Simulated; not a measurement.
```xyz
6
Lattice="2.8124 0.0000 0.0000 0.0000 8.0891 0.0000 0.0000 0.0000 1.8844" Properties=species:S:1:pos:R:3 pbc="T T T"
B     0.0000    2.5615    0.9422
B     1.4062    6.6060    0.9422
B     0.0000    5.5276    0.9422
B     1.4062    1.4831    0.9422
B     0.0000    4.0445    0.0000
B     1.4062    0.0000    0.0000
```

Space group Cmmm; a structure generated by program, which may or may not match a known phase; computed without spin polarisation.

All numbers below come from DFT PBE, scalar-relativistic, plane waves, PAW.

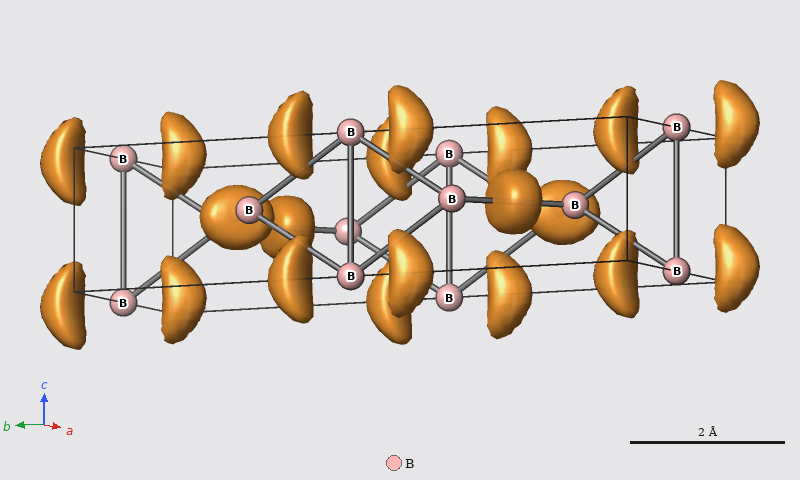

B. Isosurface of the ELF at 0.8 (orange), seen at an oblique angle. Only the valence region is drawn (cores and ρ < 0.01 e/Å³ removed). Sticks mark near contacts.

Describe the localisation domains.

Answer. At this value the surface marks out eight regions between bonded B–B atoms, counted in one cell of 6 atoms. Any copies at cell faces, edges or corners count once.

Values along some short contacts:
B–B (1.76 Å): the ELF peaks at about 0.85 between the atoms. B–B (1.88 Å): the ELF peaks at about 0.70 between the atoms.

The PBE cell relaxation behind this (3 atoms in its input) needed 4 min on one thread of Intel Xeon at 2.5 GHz (Skylake/Cascade Lake), with a peak memory of 0.6 GiB. Launch command: `dft run input.yaml --threads 1 --pin off --max-ram 2560MiB --backend cpu --events-out ev --progress --plain --runs-dir out`. The host was shared with other jobs. The program was a development build.
